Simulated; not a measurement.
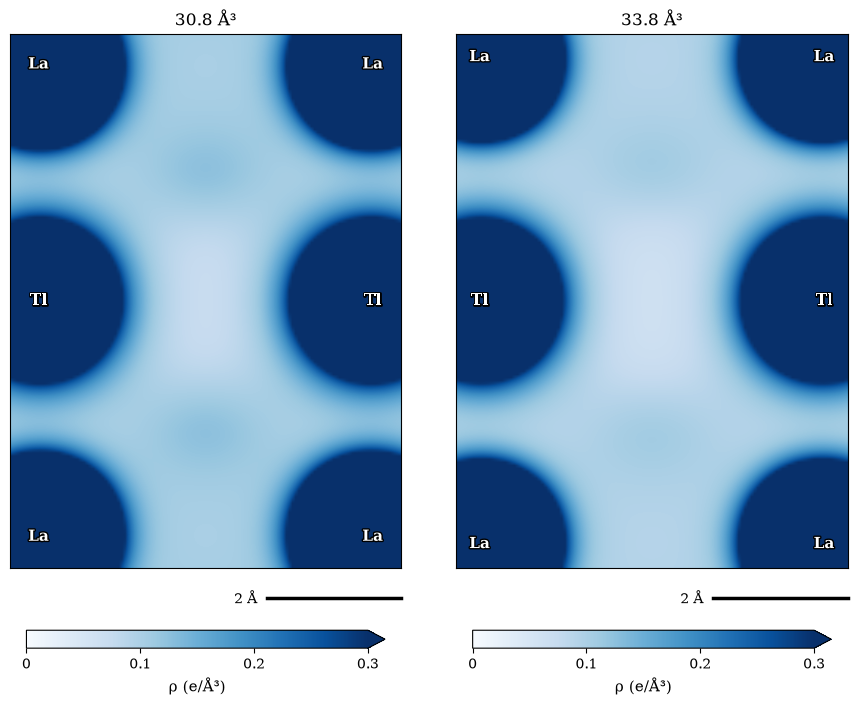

La3Tl. The valence pseudo-density of cells scaled evenly to different volumes (given per atom above each panel), on the (110) plane of each (indices in the axes of the cell below), at one length scale and on one colour scale.

A generated structure, not necessarily the stable one.

Theory: DFT PBE, scalar-relativistic, plane waves, PAW.

The density is the valence pseudo-density of a PAW calculation; it isn't the true density close to the nuclei.

The largest cell:

```yaml
crystal:
  lattice:
    - [3.62693, 2.09401, 2.96538]
    - [-3.62693, 2.09401, 2.96538]
    - [0.00000, -4.18802, 2.96538]
  atoms:
    - { symbol: La, position: [0.00000, 0.50000, 0.00000] }
    - { symbol: La, position: [0.00000, 0.00000, 0.50000] }
    - { symbol: La, position: [0.50000, 0.00000, 0.00000] }
    - { symbol: Tl, position: [0.50000, 0.50000, 0.50000] }
```

| volume (Å³/atom) | La–Tl contact in the plane (Å) | ρ at its midpoint (e/Å³) | pressure (GPa) | 
| --- | --- | --- | --- |
| 30.83 | 3.518 | 0.130 | 2.7 | 
| 32.80 | 3.591 | ? | ? | 
| 33.78 | 3.627 | 0.113 | −1.1 | 

Question: What values belong in the row with question marks?

Answer: Over the known rows ln ρ falls by 1.29 per Å of La–Tl distance (the line through the two), which gives 0.118 e/Å³ at 3.591 Å; the calculation gives 0.118 e/Å³. For the pressure, a straight line in volume between the neighbouring rows gives 0.2 GPa; the calculation gives 0.0.

Wall time of the runs with 4 atoms in the input: PBE fixed-volume relaxation (2 runs), 22 to 26 s each; PBE single point, 59 s. They ran on one thread of Intel Xeon at 2.7 GHz. Launch command: `dft run input.yaml --threads 1 --pin off --max-ram 2560MiB --backend cpu --events-out ev --progress --plain --runs-dir out`. This isn't a like-for-like benchmark. The hosts were shared with other jobs. The program was a development build.
